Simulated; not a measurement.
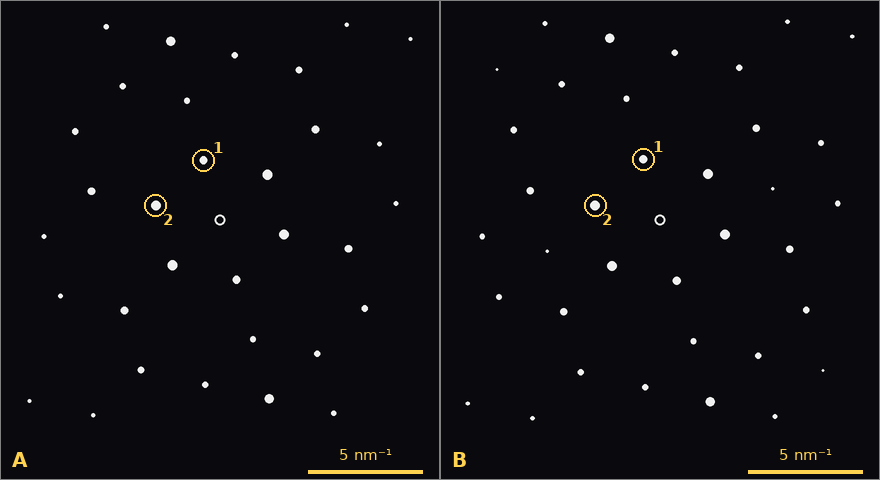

Kinematic electron diffraction patterns (200 kV, B = 0.5 Å², same scale) along [101] of the run's own cell, for the start and the end of one relaxation of SrO with the program, DFT PBEsol, scalar-relativistic, plane waves, PAW. k mesh 9×9×2. The start is a generated model structure, and the relaxation ends in the nearest stationary point of its symmetry, not necessarily the ground state. Spot 1 is 0 -1 0 and spot 2 is 1 -1 -1 in both.

Start structure:

```
CELL_PARAMETERS angstrom
4.23540 0.00000 0.00000
-2.11770 3.66797 0.00000
0.00000 0.00000 10.21914
ATOMIC_POSITIONS crystal
Sr 0.00000 0.00000 0.00000
O 0.00000 0.00000 0.18750
Sr 0.33333 0.66667 0.25000
O 0.33333 0.66667 0.43750
Sr 0.66667 0.33333 0.50000
O 0.66667 0.33333 0.68750
Sr 0.33333 0.66667 0.75000
O 0.33333 0.66667 0.93750
```

### Which pattern belongs to the start structure, and which to the relaxed one?

A is the start: its cell gives d(1) = 3.668 Å, d(2) = 3.452 Å and an angle of 61.9°. B is the relaxed structure, with d(1) = 3.611 Å (-1.6 %), d(2) = 3.415 Å (-1.1 %) and 61.8°.

### Name reflections whose intensity changes strongly on relaxation.

3 -2 -3 goes from 4.9 to 8.9 % of the strongest spot.

### What did the relaxation do to the structure and the energy?

The volume changed by -0.5 % to 19.75 Å³ an atom; with the mean shift removed, the atoms moved by up to 0.33 Å relative to the cell; the space group stayed P6_3mc (No. 186); the free energy fell by 520 meV an atom. Relaxed cell: a = 4.170 Å, b = 4.170 Å, c = 10.496 Å, α = 90.00°, β = 90.00°, γ = 120.00°.

Cost: the PBEsol cell relaxation behind this (8 atoms in its input) needed 82 s on one thread of AMD EPYC 9R45 (Zen 5), with a peak memory of 0.47 GiB. Launch command: `dft run input.yaml --threads 1 --pin off --max-ram 2560MiB --backend cpu --events-out ev --progress --plain --runs-dir out`. The host was shared, so the time is rough. The program was a development build.
